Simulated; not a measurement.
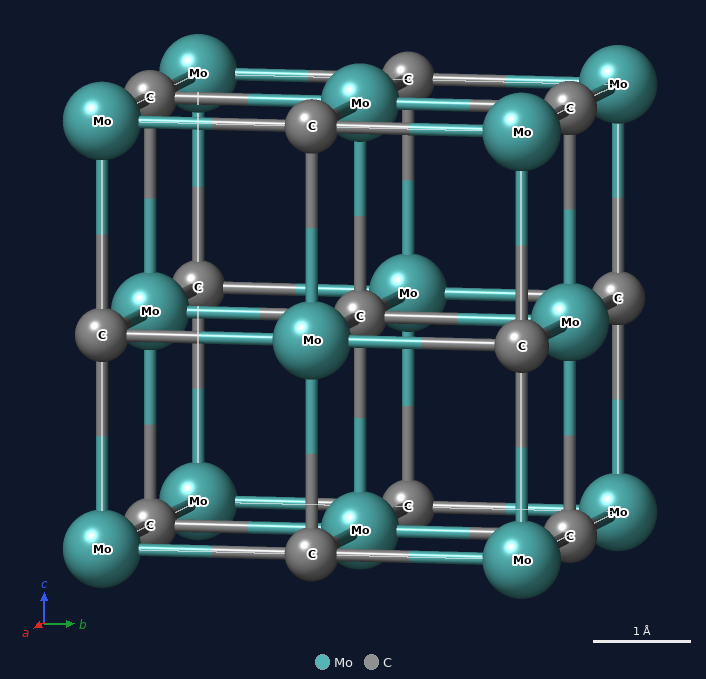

The image is a ball-and-stick drawing of a crystal, viewed slightly off an axis. The wireframe shows the conventional unit cell. Cell: a = 4.45 Å, b = 4.45 Å, c = 4.45 Å, α = 90.00°, β = 90.00°, γ = 90.00°.

About the cell: it is a generated cell, made by putting these elements into a known structure type (the compound may or may not exist in this form), and it is unrelaxed. It was the input of a calculation with the program.

### Describe the arrangement of the atoms.

Formula: MoC. The lattice is face-centred cubic and the space group Fm-3m (No. 225). The arrangement is known as rock salt (NaCl type). There are 8 atoms in the cell: 4 Mo, 4 C. The coordination shell of Mo holds six C in an octahedral arrangement at about 2.2 Å. The neighbours of C are six Mo in an octahedral arrangement at about 2.2 Å. Not all metal-metal contacts are counted. The bonds build a three-dimensional framework.

Computed with DFT, PAW plane waves, r2SCAN, spin-orbit. Settings: plane waves up to 500 eV, k-points about 0.19 Å⁻¹ apart, Fermi-Dirac smearing of 0.1 eV, no moments seeded, so the run stays non-magnetic, spinor wavefunctions.

### Is it conducting or gapped at this level?

A metal: bands cross the Fermi level.

### What net charge does each kind of atom have (Bader)?

Mo +1.52 e; C -1.52 e.

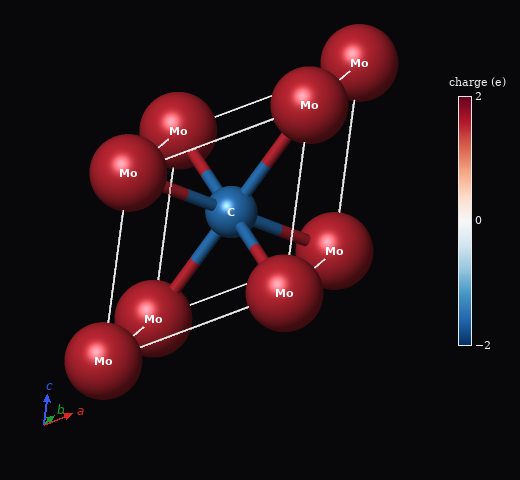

The atoms coloured by those charges. The run's cell of 2 atoms is drawn, so axes and origin can differ from the first picture.

### Is the structure relaxed at this level of theory?

No. All forces vanish to within 0.01 eV/Å. The pressure is -18.9 GPa, so the cell would contract.

Timing: the run behind this (2 atoms in its input) took 19 s of wall time on 2 threads (processor not recorded). The program was a development build.
